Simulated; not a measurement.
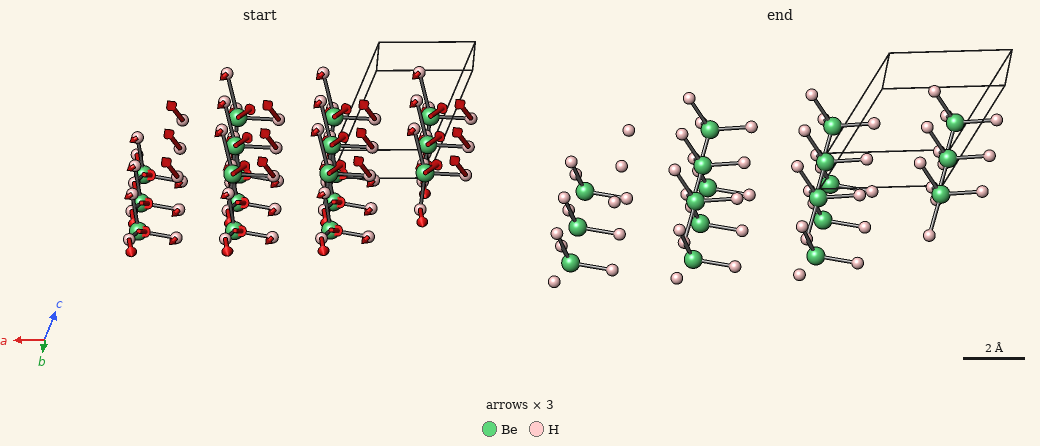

The structure of solid BeH2 (built on the anatase type) before (left) and after (right) a relaxation, at one scale. The red arrows give the displacements (the part carried along by the change of the cell is left out), magnified 3 times.

A ball-and-stick model of the cell of the calculation, reduced to other axes, repeated 3 × 3 × 1 with one cell outlined, seen from a free direction. Lengths and directions refer to the drawn axes.

Case: shaken.

Level of theory: DFT, PBEsol, plane waves, PAW.

The input:
```yaml
crystal:
  lattice:
    - [-1.617548848, 1.6298691383, 3.2439588549]
    - [1.6425429029, -1.5532081601, 3.2188568625]
    - [1.6113562462, 1.5470155583, -3.2067136858]
  atoms:
    - { symbol: Be, position: [0.7883022452, 0.2633711171, 0.5541397636] }
    - { symbol: Be, position: [0.0324529641, 0.0254786754, 0.097065745] }
    - { symbol: H, position: [0.4569083037, 0.0200378836, 0.4533413536] }
    - { symbol: H, position: [0.7761120418, 0.7175056391, -0.041150478] }
    - { symbol: H, position: [0.2294865031, 0.3299726004, 0.0221186655] }
    - { symbol: H, position: [0.920982022, 0.4851960788, 0.510443958] }
kpoints:
  mp_grid: { grid: [8, 8, 8] }
hamiltonian:
  xc: pbesol
scf:
  occupations: { method: fermi_dirac, width: 0.05 }
relax:
  f_tol: 0.01
  cell: {}
  max_steps: 120
```

Launched with:
```bash
dft run input.yaml --threads 2 --pin off --max-ram 2211MiB --backend cpu --events-out ev --progress --plain --runs-dir out
```

Question: Describe what moved and what it gained.

Answer: The largest moves relative to the cell, 0.40 Å, are those of Be1 and H5. Be1 goes along [−1 −2 0]. By element the largest moves are Be 0.40 Å, H 0.40 Å. Cell: a 3.177 → 4.052 Å (+27.5 %), b 3.254 → 4.053 Å (+24.5 %), c 3.908 → 4.053 Å (+3.7 %), α 114.1° → 122.0°, β 112.7° → 122.0°, γ 90.2° → 86.6°. Volume +36.4 %. Among the contacts that change: Be2–H6 1.686 → 2.713 Å, Be2–H5 1.880 → 1.435 Å, Be2–H6 (another image) 1.635 → 1.434 Å, Be2–H3 1.276 → 1.434 Å. New near contacts form: Be2–H5 (1.88 → 1.43 Å). Bond angles that change, for instance: H3–Be1–H6 159.5° → 118.1°, H4–Be1–H5 87.1° → 118.1°, Be1–H6–Be2 92.4° → 117.8°. The space group (tolerance 0.01 Å) goes from P1 (No. 1) to I-42d (No. 122). The energy falls by 255 meV per atom in 10 accepted moves (12 points after the start). The largest force component goes from 2.4 to 0.0018 eV/Å. Pressure: 12.25 GPa at the start and 0.00 GPa at the end. The SCF was repeated twice at an unchanged geometry on a basis and grid sized afresh for the cell, which shifted the energy by 11.0 meV per atom at most. Cost: 32 s on 2 threads of Intel(R) Xeon(R) Platinum 8488C (Sapphire Rapids) (shared host), peak memory 0.5 GiB.
